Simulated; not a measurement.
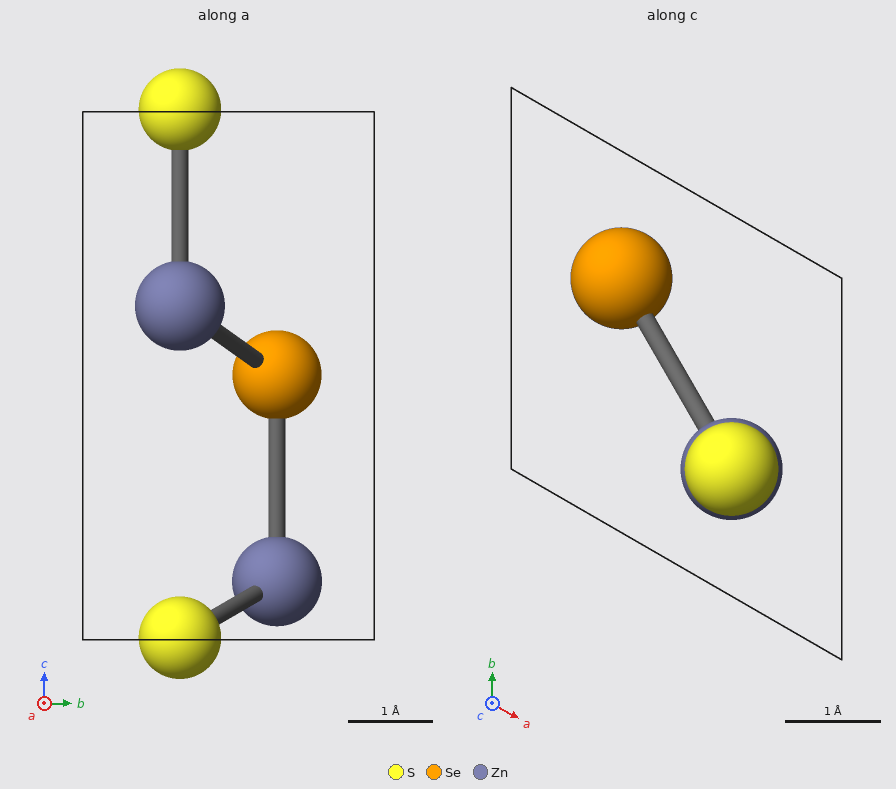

We look at a ball-and-stick model of the crystal along the a axis and along the c axis. The conventional unit cell is outlined; an atom on or near a face, edge or corner is repeated at each equivalent position.

Zn₂SeS, space group P3m1 (No. 156), a = 4.02 Å, b = 4.02 Å, c = 6.31 Å, α = 90.00°, β = 90.00°, γ = 120.00°.

Calculation details: DFT, r2SCAN, plane waves, PAW; plane-wave cutoff 500 eV, a 12×12×4 k-point grid, no spin polarisation.

**How large a gap does the method give, if there is one?**

A semiconductor at this level, with a gap of 2.01 eV, direct.

**How far is the cell from zero pressure?**

The computed pressure is -2.5 GPa (stretched: it would shrink). The stress isn't hydrostatic: its largest component is 3.8 GPa in size.

The structure comes from a structure type filled with these elements by a generator (whether the compound takes this form wasn't checked). The cell was then strained or its atoms displaced on purpose. It went into a calculation with the program.

Time and hardware: the r2SCAN single point behind this (4 atoms in its input) took 15 s on 4 threads (processor not recorded). The program was a development build.
